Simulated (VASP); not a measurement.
**Geometry relaxation, with input and output: MoTe2 (part 5 of 5)**

Continued. System: MoTe2 (Pmn2₁, 12 atoms in the cell). Method: Kohn-Sham DFT of a periodic cell, PBEsol, VASP PAW PBE potentials, recommended, no spin polarisation (VASP 6.6.1); cutoff 600 eV, 8×4×2 k-mesh, Gaussian smearing of 0.03 eV. 

Geometry of the input (Å; fractional positions):
```
3.4770  0.0000  0.0000
0.0000  6.3350  0.0000
0.0000  0.0000  13.8890
Mo 0.0000  0.6052  0.5003
Mo 0.5000  0.3948  0.0003
Mo 0.0000  0.0301  0.0147
Mo 0.5000  0.9699  0.5147
Te 0.0000  0.8626  0.6557
Te 0.5000  0.1374  0.1557
Te 0.0000  0.6405  0.1125
Te 0.5000  0.3595  0.6125
Te 0.0000  0.2900  0.8593
Te 0.5000  0.7100  0.3593
Te 0.0000  0.2160  0.4027
Te 0.5000  0.7840  0.9027
```

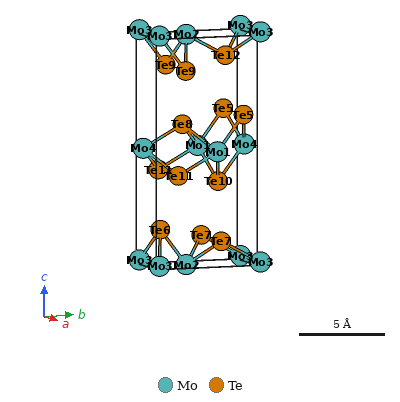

Figure 1. The geometry at step 14 of the log (ball-and-stick view of the cell of the calculation, seen slightly off an axis; atoms are numbered from 1 in the order of the input).

CONTCAR, continued
```
  0.00000000E+00  0.00000000E+00  0.00000000E+00
  0.00000000E+00  0.00000000E+00  0.00000000E+00
  0.00000000E+00  0.00000000E+00  0.00000000E+00
  0.00000000E+00  0.00000000E+00  0.00000000E+00
  0.00000000E+00  0.00000000E+00  0.00000000E+00
  0.00000000E+00  0.00000000E+00  0.00000000E+00
  0.00000000E+00  0.00000000E+00  0.00000000E+00
  0.00000000E+00  0.00000000E+00  0.00000000E+00
  0.00000000E+00  0.00000000E+00  0.00000000E+00
  0.00000000E+00  0.00000000E+00  0.00000000E+00
  0.00000000E+00  0.00000000E+00  0.00000000E+00
  0.00000000E+00  0.00000000E+00  0.00000000E+00
```

Trajectory as extended XYZ (Å, eV, eV/Å), 17 of the 30 frames kept, from step=0 to step=29
```
12
Lattice="3.4770 0.0000 0.0000 0.0000 6.3350 0.0000 0.0000 0.0000 13.8890" Properties=species:S:1:pos:R:3:forces:R:3 step=0 energy=-78.51476
Mo    0.0000    3.8339    6.9487    0.0000   0.1685   0.0655
Mo    1.7385    2.5011    0.0042    0.0000  -0.1685   0.0655
Mo    0.0000    0.1907    0.2042    0.0000   0.1632  -0.0265
Mo    1.7385    6.1443    7.1487    0.0000  -0.1632  -0.0265
Te    0.0000    5.4646    9.1070    0.0000   0.0125  -0.2269
Te    1.7385    0.8704    2.1625    0.0000  -0.0125  -0.2269
Te    0.0000    4.0576    1.5625    0.0000   0.0044  -0.2748
Te    1.7385    2.2774    8.5070    0.0000  -0.0044  -0.2748
Te    0.0000    1.8372   11.9348    0.0000   0.0098   0.2369
Te    1.7385    4.4978    4.9903    0.0000  -0.0098   0.2369
Te    0.0000    1.3684    5.5931    0.0000  -0.0133   0.2258
Te    1.7385    4.9666   12.5376    0.0000   0.0133   0.2258
12
Lattice="3.4539 0.0000 0.0000 0.0000 6.3032 0.0000 0.0000 0.0000 13.7994" Properties=species:S:1:pos:R:3:forces:R:3 step=2 energy=-78.55684
Mo    0.0000    3.8178    6.9050    0.0000   0.0004   0.0982
Mo    1.7269    2.4855    0.0053    0.0000  -0.0004   0.0982
Mo    0.0000    0.1927    0.2024    0.0000  -0.0019  -0.0724
Mo    1.7269    6.1105    7.1021    0.0000   0.0019  -0.0724
Te    0.0000    5.4374    9.0442    0.0000   0.0121   0.1400
Te    1.7269    0.8658    2.1445    0.0000  -0.0121   0.1400
Te    0.0000    4.0373    1.5475    0.0000   0.0276  -0.1055
Te    1.7269    2.2659    8.4472    0.0000  -0.0276  -0.1055
Te    0.0000    1.8281   11.8621    0.0000   0.0125  -0.1232
Te    1.7269    4.4751    4.9624    0.0000  -0.0125  -0.1232
Te    0.0000    1.3613    5.5611    0.0000   0.0129   0.0629
Te    1.7269    4.9420   12.4607    0.0000  -0.0129   0.0629
12
Lattice="3.4437 0.0000 0.0000 0.0000 6.3115 0.0000 0.0000 0.0000 13.7944" Properties=species:S:1:pos:R:3:forces:R:3 step=4 energy=-78.56355
Mo    0.0000    3.8230    6.9069    0.0000  -0.0100   0.0245
Mo    1.7219    2.4884    0.0097    0.0000   0.0100   0.0245
Mo    0.0000    0.1931    0.1991    0.0000  -0.0081  -0.0191
Mo    1.7219    6.1184    7.0963    0.0000   0.0081  -0.0191
Te    0.0000    5.4451    9.0466    0.0000   0.0134   0.0931
Te    1.7219    0.8664    2.1494    0.0000  -0.0134   0.0931
Te    0.0000    4.0438    1.5419    0.0000   0.0485  -0.0608
Te    1.7219    2.2677    8.4392    0.0000  -0.0485  -0.0608
Te    0.0000    1.8311   11.8529    0.0000   0.0173  -0.0722
Te    1.7219    4.4804    4.9556    0.0000  -0.0173  -0.0722
Te    0.0000    1.3636    5.5622    0.0000   0.0382   0.0346
Te    1.7219    4.9479   12.4594    0.0000  -0.0382   0.0346
12
Lattice="3.4329 0.0000 0.0000 0.0000 6.3215 0.0000 0.0000 0.0000 13.7909" Properties=species:S:1:pos:R:3:forces:R:3 step=5 energy=-78.56645
Mo    0.0000    3.8294    6.9100    0.0000   0.0096  -0.0691
Mo    1.7164    2.4922    0.0145    0.0000  -0.0096  -0.0691
Mo    0.0000    0.1935    0.1955    0.0000   0.0153   0.0506
Mo    1.7164    6.1280    7.0910    0.0000  -0.0153   0.0506
Te    0.0000    5.4543    9.0508    0.0000   0.0146   0.0299
Te    1.7164    0.8672    2.1554    0.0000  -0.0146   0.0299
Te    0.0000    4.0516    1.5360    0.0000   0.0671  -0.0080
Te    1.7164    2.2700    8.4315    0.0000  -0.0671  -0.0080
Te    0.0000    1.8346   11.8441    0.0000   0.0222  -0.0029
Te    1.7164    4.4869    4.9487    0.0000  -0.0222  -0.0029
Te    0.0000    1.3664    5.5641    0.0000   0.0624  -0.0005
Te    1.7164    4.9552   12.4595    0.0000  -0.0624  -0.0005
12
Lattice="3.4324 0.0000 0.0000 0.0000 6.3394 0.0000 0.0000 0.0000 13.7733" Properties=species:S:1:pos:R:3:forces:R:3 step=7 energy=-78.56822
Mo    0.0000    3.8408    6.8990    0.0000   0.0104   0.0125
Mo    1.7162    2.4986    0.0124    0.0000  -0.0104   0.0125
Mo    0.0000    0.1950    0.1968    0.0000   0.0141  -0.0019
Mo    1.7162    6.1444    7.0834    0.0000  -0.0141  -0.0019
Te    0.0000    5.4708    9.0432    0.0000  -0.0138  -0.0046
Te    1.7162    0.8686    2.1566    0.0000   0.0138  -0.0046
Te    0.0000    4.0672    1.5317    0.0000   0.0338  -0.0117
Te    1.7162    2.2722    8.4183    0.0000  -0.0338  -0.0117
Te    0.0000    1.8412   11.8268    0.0000  -0.0060   0.0004
Te    1.7162    4.4981    4.9402    0.0000   0.0060   0.0004
Te    0.0000    1.3739    5.5581    0.0000   0.0293   0.0054
Te    1.7162    4.9655   12.4448    0.0000  -0.0293   0.0054
12
Lattice="3.4333 0.0000 0.0000 0.0000 6.3382 0.0000 0.0000 0.0000 13.7432" Properties=species:S:1:pos:R:3:forces:R:3 step=9 energy=-78.56900
Mo    0.0000    3.8408    6.8837    0.0000  -0.0115   0.0329
Mo    1.7166    2.4974    0.0121    0.0000   0.0115   0.0329
Mo    0.0000    0.1959    0.1969    0.0000  -0.0075  -0.0238
Mo    1.7166    6.1423    7.0685    0.0000   0.0075  -0.0238
Te    0.0000    5.4695    9.0248    0.0000  -0.0170   0.0450
Te    1.7166    0.8686    2.1532    0.0000   0.0170   0.0450
Te    0.0000    4.0696    1.5269    0.0000   0.0081   0.0160
Te    1.7166    2.2686    8.3985    0.0000  -0.0081   0.0160
Te    0.0000    1.8412   11.8001    0.0000  -0.0093  -0.0524
Te    1.7166    4.4970    4.9286    0.0000   0.0093  -0.0524
Te    0.0000    1.3764    5.5467    0.0000   0.0034  -0.0177
Te    1.7166    4.9618   12.4183    0.0000  -0.0034  -0.0177
12
Lattice="3.4389 0.0000 0.0000 0.0000 6.3365 0.0000 0.0000 0.0000 13.7235" Properties=species:S:1:pos:R:3:forces:R:3 step=11 energy=-78.56964
Mo    0.0000    3.8397    6.8753    0.0000  -0.0042  -0.0081
Mo    1.7195    2.4968    0.0135    0.0000   0.0042  -0.0081
Mo    0.0000    0.1963    0.1959    0.0000   0.0013   0.0000
Mo    1.7195    6.1402    7.0576    0.0000  -0.0013   0.0000
Te    0.0000    5.4670    9.0155    0.0000  -0.0063   0.0235
Te    1.7195    0.8695    2.1537    0.0000   0.0063   0.0235
Te    0.0000    4.0717    1.5243    0.0000  -0.0207   0.0188
Te    1.7195    2.2648    8.3861    0.0000   0.0207   0.0188
Te    0.0000    1.8405   11.7798    0.0000   0.0018  -0.0211
Te    1.7195    4.4960    4.9180    0.0000  -0.0018  -0.0211
Te    0.0000    1.3786    5.5384    0.0000  -0.0260  -0.0131
Te    1.7195    4.9579   12.4002    0.0000   0.0260  -0.0131
12
Lattice="3.4396 0.0000 0.0000 0.0000 6.3365 0.0000 0.0000 0.0000 13.7054" Properties=species:S:1:pos:R:3:forces:R:3 step=13 energy=-78.57006
Mo    0.0000    3.8396    6.8663    0.0000  -0.0039  -0.0136
Mo    1.7198    2.4969    0.0136    0.0000   0.0039  -0.0136
Mo    0.0000    0.1966    0.1953    0.0000   0.0025   0.0100
Mo    1.7198    6.1399    7.0480    0.0000  -0.0025   0.0100
Te    0.0000    5.4662    9.0065    0.0000  -0.0036   0.0162
Te    1.7198    0.8703    2.1538    0.0000   0.0036   0.0162
Te    0.0000    4.0721    1.5230    0.0000  -0.0232   0.0184
Te    1.7198    2.2644    8.3757    0.0000   0.0232   0.0184
Te    0.0000    1.8405   11.7614    0.0000   0.0044  -0.0176
Te    1.7198    4.4959    4.9088    0.0000  -0.0044  -0.0176
Te    0.0000    1.3784    5.5303    0.0000  -0.0282  -0.0135
Te    1.7198    4.9581   12.3830    0.0000   0.0282  -0.0135
12
Lattice="3.4403 0.0000 0.0000 0.0000 6.3369 0.0000 0.0000 0.0000 13.6557" Properties=species:S:1:pos:R:3:forces:R:3 step=14 energy=-78.57113
Mo    0.0000    3.8393    6.8415    0.0000  -0.0050  -0.0186
Mo    1.7202    2.4976    0.0137    0.0000   0.0050  -0.0186
Mo    0.0000    0.1975    0.1939    0.0000   0.0041   0.0323
Mo    1.7202    6.1394    7.0217    0.0000  -0.0041   0.0323
Te    0.0000    5.4644    8.9817    0.0000   0.0004  -0.0013
Te    1.7202    0.8725    2.1539    0.0000  -0.0004  -0.0013
Te    0.0000    4.0727    1.5199    0.0000  -0.0251   0.0143
Te    1.7202    2.2642    8.3477    0.0000   0.0251   0.0143
Te    0.0000    1.8408   11.7115    0.0000   0.0086  -0.0132
Te    1.7202    4.4961    4.8837    0.0000  -0.0086  -0.0132
Te    0.0000    1.3772    5.5079    0.0000  -0.0290  -0.0136
Te    1.7202    4.9597   12.3358    0.0000   0.0290  -0.0136
12
Lattice="3.4421 0.0000 0.0000 0.0000 6.3382 0.0000 0.0000 0.0000 13.5511" Properties=species:S:1:pos:R:3:forces:R:3 step=16 energy=-78.57255
Mo    0.0000    3.8389    6.7893    0.0000  -0.0084  -0.0365
Mo    1.7211    2.4993    0.0137    0.0000   0.0084  -0.0365
Mo    0.0000    0.1993    0.1911    0.0000   0.0048   0.0844
Mo    1.7211    6.1389    6.9666    0.0000  -0.0048   0.0844
Te    0.0000    5.4610    8.9294    0.0000   0.0101  -0.0375
Te    1.7211    0.8772    2.1538    0.0000  -0.0101  -0.0375
Te    0.0000    4.0744    1.5133    0.0000  -0.0250   0.0062
Te    1.7211    2.2638    8.2888    0.0000   0.0250   0.0062
Te    0.0000    1.8415   11.6065    0.0000   0.0182  -0.0019
Te    1.7211    4.4967    4.8310    0.0000  -0.0182  -0.0019
Te    0.0000    1.3748    5.4608    0.0000  -0.0267  -0.0147
Te    1.7211    4.9634   12.2364    0.0000   0.0267  -0.0147
12
Lattice="3.4460 0.0000 0.0000 0.0000 6.3419 0.0000 0.0000 0.0000 13.5044" Properties=species:S:1:pos:R:3:forces:R:3 step=18 energy=-78.57346
Mo    0.0000    3.8405    6.7654    0.0000  -0.0094  -0.0422
Mo    1.7230    2.5014    0.0132    0.0000   0.0094  -0.0422
Mo    0.0000    0.2003    0.1911    0.0000   0.0044   0.0841
Mo    1.7230    6.1415    6.9433    0.0000  -0.0044   0.0841
Te    0.0000    5.4623    8.9052    0.0000   0.0127  -0.0466
Te    1.7230    0.8795    2.1530    0.0000  -0.0127  -0.0466
Te    0.0000    4.0767    1.5103    0.0000  -0.0228  -0.0019
Te    1.7230    2.2652    8.2625    0.0000   0.0228  -0.0019
Te    0.0000    1.8430   11.5598    0.0000   0.0195   0.0132
Te    1.7230    4.4989    4.8076    0.0000  -0.0195   0.0132
Te    0.0000    1.3741    5.4396    0.0000  -0.0245  -0.0065
Te    1.7230    4.9678   12.1918    0.0000   0.0245  -0.0065
12
Lattice="3.4481 0.0000 0.0000 0.0000 6.3439 0.0000 0.0000 0.0000 13.4789" Properties=species:S:1:pos:R:3:forces:R:3 step=20 energy=-78.57359
Mo    0.0000    3.8413    6.7523    0.0000  -0.0106  -0.0456
Mo    1.7241    2.5025    0.0129    0.0000   0.0106  -0.0456
Mo    0.0000    0.2008    0.1912    0.0000   0.0036   0.0842
Mo    1.7241    6.1430    6.9306    0.0000  -0.0036   0.0842
Te    0.0000    5.4631    8.8920    0.0000   0.0149  -0.0517
Te    1.7241    0.8808    2.1525    0.0000  -0.0149  -0.0517
Te    0.0000    4.0779    1.5087    0.0000  -0.0208  -0.0056
Te    1.7241    2.2659    8.2482    0.0000   0.0208  -0.0056
Te    0.0000    1.8438   11.5344    0.0000   0.0208   0.0215
Te    1.7241    4.5001    4.7949    0.0000  -0.0208   0.0215
Te    0.0000    1.3736    5.4280    0.0000  -0.0221  -0.0028
Te    1.7241    4.9702   12.1675    0.0000   0.0221  -0.0028
12
Lattice="3.4507 0.0000 0.0000 0.0000 6.3445 0.0000 0.0000 0.0000 13.4858" Properties=species:S:1:pos:R:3:forces:R:3 step=22 energy=-78.57449
Mo    0.0000    3.8416    6.7546    0.0000  -0.0069  -0.0205
Mo    1.7253    2.5030    0.0117    0.0000   0.0069  -0.0205
Mo    0.0000    0.2008    0.1934    0.0000   0.0045   0.0306
Mo    1.7253    6.1437    6.9363    0.0000  -0.0045   0.0306
Te    0.0000    5.4644    8.8938    0.0000   0.0052  -0.0269
Te    1.7253    0.8801    2.1509    0.0000  -0.0052  -0.0269
Te    0.0000    4.0778    1.5089    0.0000  -0.0246  -0.0080
Te    1.7253    2.2667    8.2518    0.0000   0.0246  -0.0080
Te    0.0000    1.8445   11.5421    0.0000   0.0103   0.0183
Te    1.7253    4.5000    4.7992    0.0000  -0.0103   0.0183
Te    0.0000    1.3735    5.4312    0.0000  -0.0290   0.0066
Te    1.7253    4.9711   12.1740    0.0000   0.0290   0.0066
12
Lattice="3.4533 0.0000 0.0000 0.0000 6.3452 0.0000 0.0000 0.0000 13.4928" Properties=species:S:1:pos:R:3:forces:R:3 step=24 energy=-78.57480
Mo    0.0000    3.8418    6.7569    0.0000  -0.0032   0.0053
Mo    1.7267    2.5034    0.0105    0.0000   0.0032   0.0053
Mo    0.0000    0.2008    0.1958    0.0000   0.0047  -0.0250
Mo    1.7267    6.1445    6.9422    0.0000  -0.0047  -0.0250
Te    0.0000    5.4658    8.8957    0.0000  -0.0046  -0.0011
Te    1.7267    0.8795    2.1493    0.0000   0.0046  -0.0011
Te    0.0000    4.0777    1.5091    0.0000  -0.0280  -0.0101
Te    1.7267    2.2676    8.2555    0.0000   0.0280  -0.0101
Te    0.0000    1.8452   11.5500    0.0000  -0.0009   0.0146
Te    1.7267    4.5000    4.8036    0.0000   0.0009   0.0146
Te    0.0000    1.3733    5.4344    0.0000  -0.0365   0.0163
Te    1.7267    4.9719   12.1808    0.0000   0.0365   0.0163
12
Lattice="3.4540 0.0000 0.0000 0.0000 6.3436 0.0000 0.0000 0.0000 13.4922" Properties=species:S:1:pos:R:3:forces:R:3 step=25 energy=-78.57494
Mo    0.0000    3.8408    6.7565    0.0000  -0.0037   0.0050
Mo    1.7270    2.5028    0.0104    0.0000   0.0037   0.0050
Mo    0.0000    0.2008    0.1957    0.0000   0.0038  -0.0205
Mo    1.7270    6.1428    6.9418    0.0000  -0.0038  -0.0205
Te    0.0000    5.4644    8.8948    0.0000  -0.0035   0.0061
Te    1.7270    0.8792    2.1488    0.0000   0.0035   0.0061
Te    0.0000    4.0761    1.5088    0.0000  -0.0239  -0.0059
Te    1.7270    2.2675    8.2548    0.0000   0.0239  -0.0059
Te    0.0000    1.8448   11.5500    0.0000   0.0013   0.0043
Te    1.7270    4.4988    4.8039    0.0000  -0.0013   0.0043
Te    0.0000    1.3723    5.4345    0.0000  -0.0322   0.0110
Te    1.7270    4.9713   12.1805    0.0000   0.0322   0.0110
12
Lattice="3.4563 0.0000 0.0000 0.0000 6.3402 0.0000 0.0000 0.0000 13.4949" Properties=species:S:1:pos:R:3:forces:R:3 step=27 energy=-78.57517
Mo    0.0000    3.8383    6.7577    0.0000  -0.0010  -0.0013
Mo    1.7281    2.5018    0.0102    0.0000   0.0010  -0.0013
Mo    0.0000    0.2009    0.1953    0.0000   0.0055   0.0015
Mo    1.7281    6.1393    6.9428    0.0000  -0.0055   0.0015
Te    0.0000    5.4616    8.8958    0.0000   0.0001   0.0081
Te    1.7281    0.8786    2.1484    0.0000  -0.0001   0.0081
Te    0.0000    4.0720    1.5084    0.0000  -0.0092   0.0000
Te    1.7281    2.2681    8.2559    0.0000   0.0092   0.0000
Te    0.0000    1.8441   11.5535    0.0000   0.0077  -0.0096
Te    1.7281    4.4961    4.8060    0.0000  -0.0077  -0.0096
Te    0.0000    1.3693    5.4365    0.0000  -0.0174   0.0014
Te    1.7281    4.9709   12.1839    0.0000   0.0174   0.0014
12
Lattice="3.4567 0.0000 0.0000 0.0000 6.3401 0.0000 0.0000 0.0000 13.4993" Properties=species:S:1:pos:R:3:forces:R:3 step=29 energy=-78.57523
Mo    0.0000    3.8382    6.7598    0.0000   0.0008  -0.0030
Mo    1.7283    2.5019    0.0101    0.0000  -0.0008  -0.0030
Mo    0.0000    0.2012    0.1954    0.0000   0.0075   0.0064
Mo    1.7283    6.1390    6.9450    0.0000  -0.0075   0.0064
Te    0.0000    5.4616    8.8987    0.0000  -0.0006  -0.0010
Te    1.7283    0.8786    2.1491    0.0000   0.0006  -0.0010
Te    0.0000    4.0711    1.5087    0.0000  -0.0014  -0.0024
Te    1.7283    2.2690    8.2583    0.0000   0.0014  -0.0024
Te    0.0000    1.8444   11.5573    0.0000   0.0077  -0.0028
Te    1.7283    4.4957    4.8077    0.0000  -0.0077  -0.0028
Te    0.0000    1.3680    5.4386    0.0000  -0.0089   0.0027
Te    1.7283    4.9722   12.1883    0.0000   0.0089   0.0027
```

Summary

| quantity | value |
| --- | --- |
| outcome | converged |
| space group (tolerance 0.01 Å) | Pmn2₁ (31) |
| electrons treated | 104 |
| free energy | −78.5752 eV |
| Fermi energy | 8.506 eV |
| gap on the k-point mesh | none (metallic) |
| pressure | −0.02 GPa |
| final volume | 295.85 Å³ |
| largest force (length of the vector) at the end | 0.010 eV/Å |
| final cell | a = 3.457 Å, b = 6.340 Å, c = 13.499 Å, α = 90.00°, β = 90.00°, γ = 90.00° |
| hardware | 4 threads of Intel Xeon (Sapphire Rapids), 64 GiB of memory available, shared host |
| wall time | 50 min (CPU time 3.1 h) |
| peak memory | 0.82 GiB |
